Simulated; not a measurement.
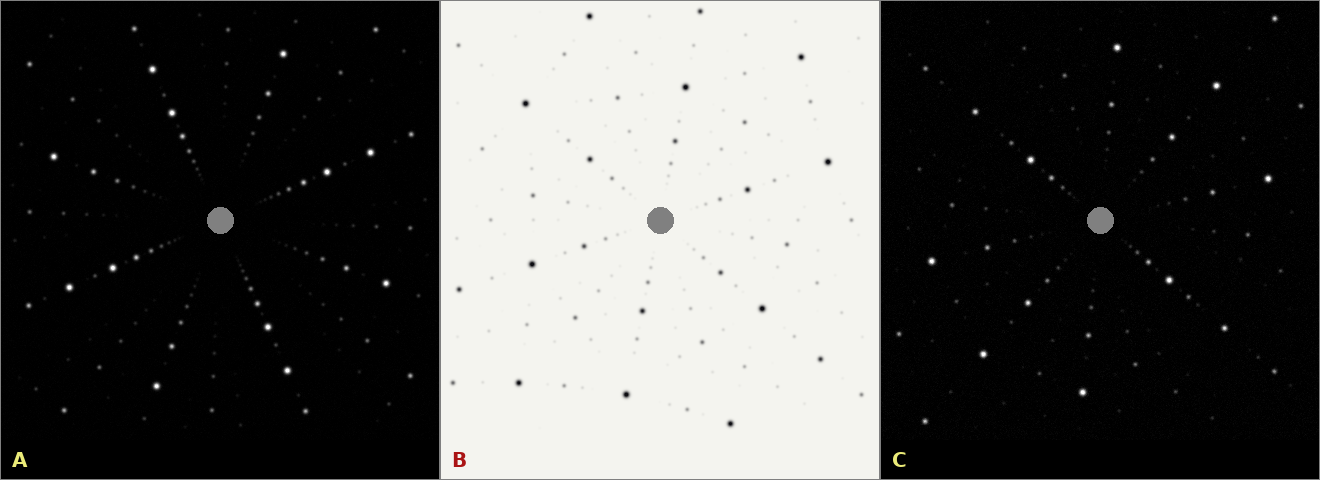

Simulated back-reflection Laue patterns (white X-rays, 0.45 to 2.2 Å, flat plate covering ±45° about the beam, kinematic intensities, seen from the source). Crystal: Pd, space group Pm-3m (No. 221), a = 2.670 Å. Structure: the input geometry of an electronic-structure calculation (not necessarily at equilibrium); the starting structure was generated, so it need not be a known form of this composition.

The directions [001], [110], [111] point towards the source, in some order. Which is which?

A: [001], symmetry 4mm (a fourfold axis with mirror lines). B: [111], symmetry 3m (a threefold axis with three mirror lines). C: [110], symmetry 2mm (a twofold axis with two mirror lines). The Laue class is m-3m.

The calculation behind this needed 1.6 s of wall time on 2 threads of Intel Xeon Platinum 8259CL (Skylake/Cascade Lake). The host was shared, and the program was a development build.
